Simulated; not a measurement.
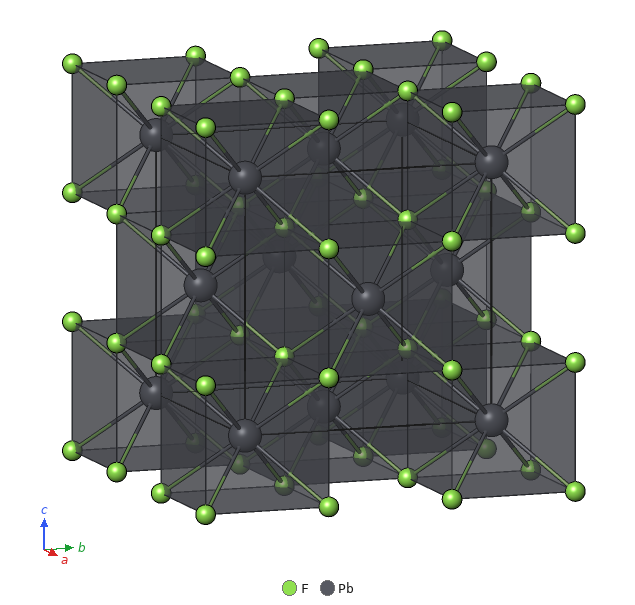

Structure drawing (polyhedral), viewed slightly off an axis. The lines enclose the drawn cell (a repeat of the simulation cell); boundary atoms appear with their images. Some neighbours outside the box are added.

PbF₂, a = 6.001 Å, b = 6.001 Å, c = 6.001 Å, α = 89.97°, β = 89.97°, γ = 89.97°. Within 0.01 Å the space group is Fm-3m (No. 225), face-centred cubic: fluorite (CaF₂ type). The structure was taken from a structure type filled with these elements by a generator (whether the compound takes this form wasn't checked). Earlier steps of the study, as a rule a relaxation of our own, may have changed the cell and positions, so they can lie some per cent off the listed ones. It was run through an electronic-structure code as a DFT input.

This one geometry was computed with an electronic-structure code (DFT, plane waves, PAW) at six levels of theory: PBEsol, r2SCAN, HSE06, PBE, LDA and PBE with spin-orbit coupling.

Which level gives the highest pressure at this volume, and what does that say about its equilibrium volume?

Answer. Highest: PBE (0.0 GPa) and PBE with spin-orbit coupling (-0.1 GPa), which points to the largest equilibrium volume. Lowest, with the smallest volume: LDA (-6.7 GPa). Levels within 0.5 GPa of each other can't be told apart.

How does the band gap change with the level of theory?

Answer. PBE with spin-orbit coupling: a gap of 4.04 eV on the k-mesh; LDA: a gap of 4.26 eV on the k-mesh; PBEsol: a gap of 4.32 eV on the k-mesh; PBE: a gap of 4.42 eV, indirect; r2SCAN: a gap of 4.95 eV on the k-mesh; HSE06: a gap of 5.79 eV on the k-mesh.

Collect the results in a table.

Answer.
| level | cutoff (eV) | k-mesh of the run's cell | gap (eV) | pressure (GPa) |
| --- | --- | --- | --- | --- |
| PBEsol | 420 | 10×10×10 | 4.32 | -3.5 |
| r2SCAN | 500 | 10×10×10 | 4.95 | -2.8 |
| HSE06 | 420 | 6×6×6 | 5.79 | -1.6 |
| PBE | 420 | 10×10×10 | 4.42 | 0.0 |
| LDA | 420 | 10×10×10 | 4.26 | -6.7 |
| PBE with spin-orbit coupling | 420 | 10×10×10 | 4.04 | -0.1 |

Gaps are taken on the k-mesh, the band path or extra points of each run.

Wall-clock times with 3 atoms in the input: LDA single point, 3.6 s; PBEsol single point, 3.7 s; r2SCAN single point, 12 s; PBE single point, 21 s; PBE single point with spin-orbit coupling, 28 s; HSE06 single point, 37 s. They ran on 2 threads of Arm Neoverse V1. Launch command: `dft run input.yaml --threads 2 --pin off --max-ram 2662MiB --backend cpu --events-out ev --progress --plain --runs-dir out`. This isn't a like-for-like benchmark. The hosts were shared, so the times are rough. The program was a development build.
